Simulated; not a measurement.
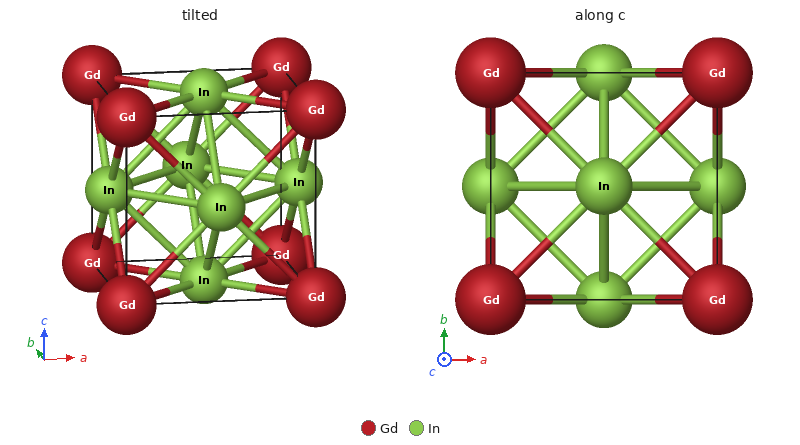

Drawn in the ball-and-stick manner and seen slightly off an axis and along the c axis. The edges of the conventional unit cell are marked.

GdIn3, Cu₃Au (L1₂) type, space group Pm-3m (No. 221), a = 4.672 Å, b = 4.672 Å, c = 4.672 Å, α = 90.00°, β = 90.00°, γ = 90.00°. The starting point was a structure type filled with these elements by a generator (whether the compound takes this form wasn't checked). Earlier steps of the study, as a rule a relaxation of our own, may have changed the cell and positions, so they can lie some per cent off the listed ones. The program was used for an electronic-structure calculation on it.

This one geometry was computed with an electronic-structure code (DFT, plane waves, PAW) at three levels of theory: PBE+U (U_eff = 5.00 eV on Gd f), PBE+U (U_eff = 7.00 eV on Gd f) and PBE+U (U_eff = 2.00 eV on Gd f).

Q: How does the band gap change with the level of theory?

A: All levels give a metal.

Q: Collect the results in a table.

A:
| level | cutoff (eV) | k-mesh of the run's cell | gap (eV) | pressure (GPa) | absolute moment (μB/atom) |
| --- | --- | --- | --- | --- | --- |
| PBE+U (U_eff = 5.00 eV on Gd f) | 420 | 6×6×3 | metal | -0.1 | 1.86 |
| PBE+U (U_eff = 7.00 eV on Gd f) | 420 | 6×6×3 | metal | 0.0 | 1.86 |
| PBE+U (U_eff = 2.00 eV on Gd f) | 420 | 6×6×3 | metal | -0.1 | 1.85 |

Gaps are taken on the k-mesh or band path of each run.

Cost: 3 timed runs behind this (PBE+U single point; inputs of 8 atoms) took 29 to 33 s of wall time each, on 2 threads of Arm Neoverse V2. Launch command: `dft run input.yaml --threads 2 --pin off --max-ram 2662MiB --backend cpu --events-out ev --progress --plain --runs-dir out`. The hosts were shared with other jobs. The program was a development build.
